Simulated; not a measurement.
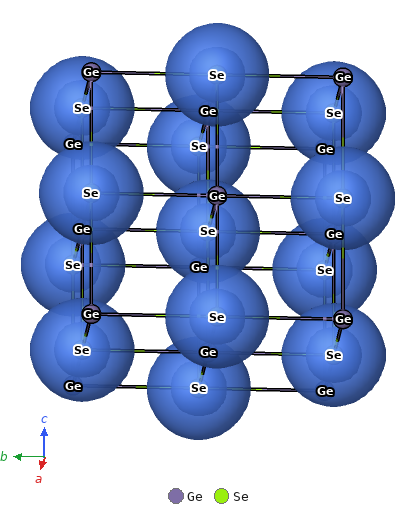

*GeSe. Isosurface of the ELF at 0.7 (blue), seen at an oblique angle. Only the valence region is drawn (cores and ρ < 0.01 e/Å³ removed). Sticks mark near contacts.*

Space group Fm-3m; started from the rocksalt prototype, which need not be the ambient phase; changed on purpose from its base cell (hydrostatic strain -3.0%); computed pressure about 7 GPa in this cell.

Computed with DFT, r2SCAN, plane waves, PAW.

In a PAW calculation such maps are meaningful between the atoms, not at the nuclei.

```cif
data_structure
_symmetry_space_group_name_H-M 'P 1'
_symmetry_Int_Tables_number 1
_cell_length_a 5.4531
_cell_length_b 5.4531
_cell_length_c 5.4531
_cell_angle_alpha 90.000
_cell_angle_beta 90.000
_cell_angle_gamma 90.000
_cell_volume 162.16
loop_
_atom_site_label
_atom_site_type_symbol
_atom_site_fract_x
_atom_site_fract_y
_atom_site_fract_z
_atom_site_occupancy
Ge1 Ge 0.00000 0.00000 0.00000 1
Ge2 Ge 0.50000 0.50000 0.00000 1
Ge3 Ge 0.50000 0.00000 0.50000 1
Ge4 Ge 0.00000 0.50000 0.50000 1
Se1 Se 0.50000 0.00000 0.00000 1
Se2 Se 0.00000 0.50000 0.00000 1
Se3 Se 0.00000 0.00000 0.50000 1
Se4 Se 0.50000 0.50000 0.50000 1
```

Describe the localisation domains.

Answer. The ELF exceeds this value in four regions wrapped around Se (the valence shell of each), counted in one cell of 8 atoms. Regions shared between cells count once. Profiles from the grid: Ge–Se (2.73 Å): the ELF is about 0.55 at the midpoint.

Timing: the r2SCAN single point behind this (2 atoms in its input) took 1.8 s of wall time on 2 threads of AMD EPYC 7R13 (Zen 3), with a peak memory of 0.59 GiB. The command was `dft run input.yaml --threads 2 --pin off --max-ram 18432MiB --backend cpu --events-out ev --progress --plain --runs-dir out`. The host was shared with other jobs. The program was a development build.
